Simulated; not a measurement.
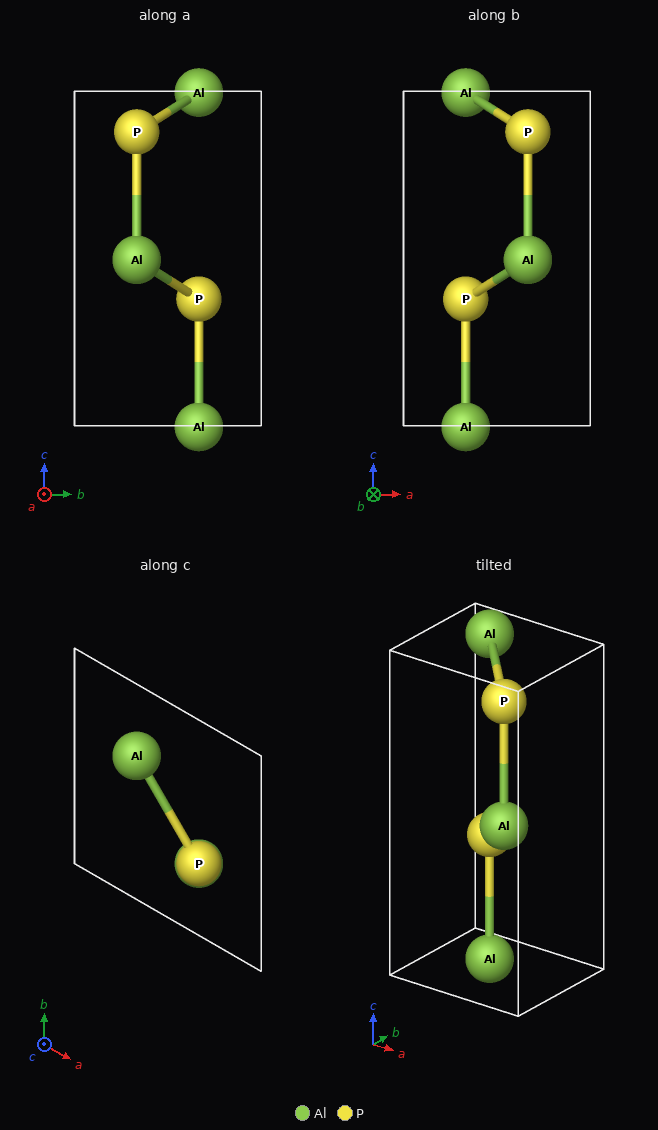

Drawn in the ball-and-stick manner and seen along the a axis, along the b axis, along the c axis and slightly off an axis. One conventional unit cell is framed, with atoms on its boundary repeated.

Lattice parameters: a = 4.021 Å, b = 4.021 Å, c = 6.242 Å, α = 90.00°, β = 90.00°, γ = 120.00°.

**Transcribe the picture into a table of Wyckoff sites, with free fractional coordinates to two decimals.**

Space group P6_3mc (No. 186).
```csv
atom,site,x,y,z
Al,2b,0.3333,0.6667,0.00
P,2b,0.3333,0.6667,0.38
```

The model was built from a structure type filled with these elements by a generator (whether the compound takes this form wasn't checked). The cell was then strained or its atoms displaced on purpose. It was run through an electronic-structure code as a DFT input.

At this level of theory the run's own cell isn't at rest (stretched, at -5 GPa), so its distances can differ from those at equilibrium, the more so the softer the solid.

Timing: the r2SCAN single point behind this (4 atoms in its input) took 7.4 s on 2 threads of AMD EPYC 7R13 (Zen 3), with a peak memory of 0.63 GiB. The host was shared with other jobs. The program was a development build.
